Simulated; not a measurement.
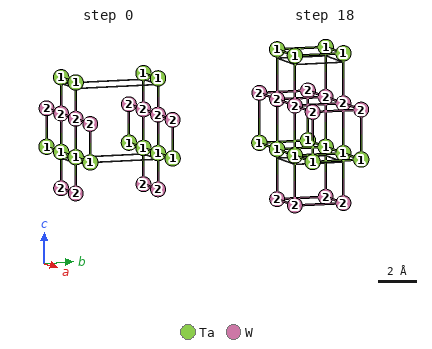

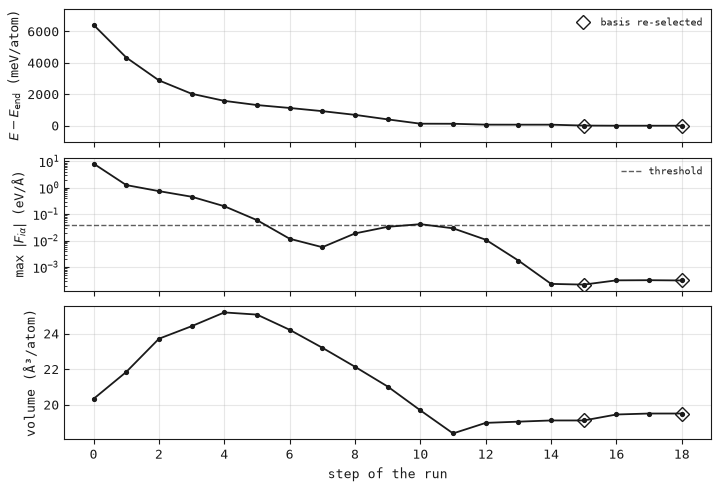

First and last geometry of a relaxation of a crystal of TaW (a generated structure, set up in Pmm2) (coarse preliminary run), with the history of the run. A ball-and-stick model of the cell of the calculation, seen slightly off an axis.

Level of theory: DFT PBE, scalar-relativistic, plane waves, PAW. Settings: plane-wave cutoff 420 eV; k-point mesh 8 × 4 × 4; occupations gaussian; smearing width 0.1 eV; no spin polarisation; cell and atoms relaxed; force threshold 0.04 eV/Å; at most 70 steps.

> Did the run converge, and what did it change?

It converged. The largest moves relative to the cell, 0.039 Å, are those of Ta1 and W2. Ta1 goes along +c. Largest moves by element: Ta 0.039 Å, W 0.039 Å. Cell: a 2.208 → 2.689 Å (+21.8 %), b 4.634 → 2.731 Å (−41.1 %), c 3.976 → 5.313 Å (+33.6 %). Volume −4.1 %. Among the contacts that change: W2–W2 4.634 → 2.731 Å, Ta1–Ta1 4.634 → 2.731 Å, Ta1–W2 2.932 → 3.780 Å, Ta1–W2 (another image) 3.010 → 3.780 Å. Within 0.06 Å the space group is Pmm2 at the start and P4/mmm at the end; at a tighter tolerance it can be lower. The energy falls by 6420 meV per atom in 16 accepted moves (18 points after the start). The largest force component goes from 8.3 to 0.00031 eV/Å. The pressure goes from 154.68 to −0.07 GPa. At 2 points the geometry stayed and the basis and grid were re-selected for the new cell (energy shift of 56.8 meV per atom at most each time). The run took 2.4 min on 1 thread of Intel(R) Xeon(R) Processor @ 2.50GHz (Skylake/Cascade Lake) (shared host), peak memory 0.37 GiB.

| step | E − E(0), meV/atom | largest force component, eV/Å | pressure, GPa | volume, Å³/atom | note |
| --- | --- | --- | --- | --- | --- |
| 0 | 0.00 | 8.2583 | 154.68 | 20.335 |  |
| 1 | -2078.83 | 1.2723 | 98.68 | 21.847 |  |
| 2 | -3535.14 | 0.7512 | 55.45 | 23.714 |  |
| 3 | -4385.59 | 0.4614 | 29.75 | 24.418 |  |
| 4 | -4837.98 | 0.2016 | 13.44 | 25.193 |  |
| 5 | -5105.11 | 0.0600 | 2.83 | 25.071 |  |
| 6 | -5290.43 | 0.0118 | -1.69 | 24.217 |  |
| 7 | -5493.20 | 0.0057 | -4.97 | 23.207 |  |
| 8 | -5729.29 | 0.0188 | -7.32 | 22.137 |  |
| 9 | -6017.86 | 0.0335 | -8.27 | 21.026 |  |
| 10 | -6292.20 | 0.0422 | -3.50 | 19.687 |  |
| 11 | -6296.94 | 0.0294 | 7.68 | 18.392 |  |
| 12 | -6352.48 | 0.0109 | 1.33 | 18.985 |  |
| 13 | -6354.49 | 0.0018 | 1.04 | 19.053 |  |
| 14 | -6354.81 | 0.0002 | 0.19 | 19.120 |  |
| 15 | -6411.65 | 0.0002 | 3.86 | 19.120 | same geometry, new basis |
| 16 | -6420.07 | 0.0003 | 0.45 | 19.456 |  |
| 17 | -6420.23 | 0.0003 | -0.07 | 19.510 |  |
| 18 | -6420.37 | 0.0003 | -0.07 | 19.510 | same geometry, new basis |

Limits of the set-up: the k-point mesh may be coarse for a cell with partly filled bands.
